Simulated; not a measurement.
System: NiAs-type MgTe, space group P6_3/mmc, 4 atoms in the cell, relaxed with r2SCAN; a = 4.210 Å, c = 6.861 Å (hexagonal axes). Starting point: PBE, built-in PAW set, no spin polarisation, no spin-orbit coupling, 6×6×2 k mesh, 420 eV cutoff, fixed occupations. Many-body step: G0W0 with empty bands 171, screening cutoff 80 eV and frequency treatment contour deformation.

In PBE the smallest gap over these k points is 0.85 eV, with direct gaps of 1.89 eV at Γ, 2.88 eV at M and 3.01 eV at K.

What does G0W0 give?

Over the k points that were corrected, the smallest gap goes from 0.85 eV in PBE (Γ to K) to 1.50 eV in G0W0 (Γ to K), a change of +0.65 eV (+76 %). Counted from the valence top, the lowest empty level moves by +0.91 eV at Γ, +0.61 eV at M and +0.65 eV at K; over the 12 points that were corrected the shifts run from +0.61 to +0.91 eV: a spread of 0.30 eV on a mean of 0.73 eV, so one scissor shift doesn't describe this level. Only two empty levels a point were corrected, so a higher one could drop under them. The top filled level also moves against the valence top, by −0.13 eV at K. The quasiparticle weight (renormalisation factor) lies between 0.74 and 0.79 for the top filled and first empty levels.

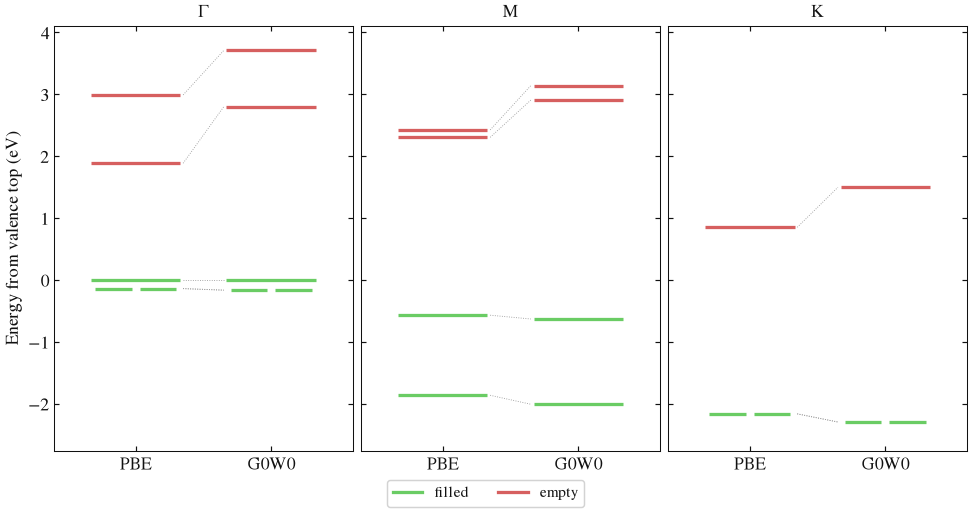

Levels at Γ, M and K in PBE and in G0W0, each set counted from its own valence top. Degenerate partners of corrected states are drawn at the same energy.

| k point | PBE direct gap (eV) | G0W0 direct gap (eV) |
| --- | --- | --- |
| Γ | 1.89 | 2.80 |
| M | 2.88 | 3.54 |
| K | 3.01 | 3.79 |

The k mesh is coarse (spacing up to 0.46 Å⁻¹), so the values aren't converged. Spin-orbit coupling is left out, which matters for Te. Bands, cutoffs and mesh are finite, so these values aren't at the basis limit.

The run behind this (4 atoms in its input) needed 42 s of wall time on 2 threads of Intel Xeon 6975P-C (Granite Rapids), with a peak memory of 0.56 GiB. Launch command: `dft run input.yaml --threads 2 --pin off --max-ram 3686MiB --backend cpu --events-out ev --progress --plain --runs-dir out`. The host was shared, and the program was a development build.
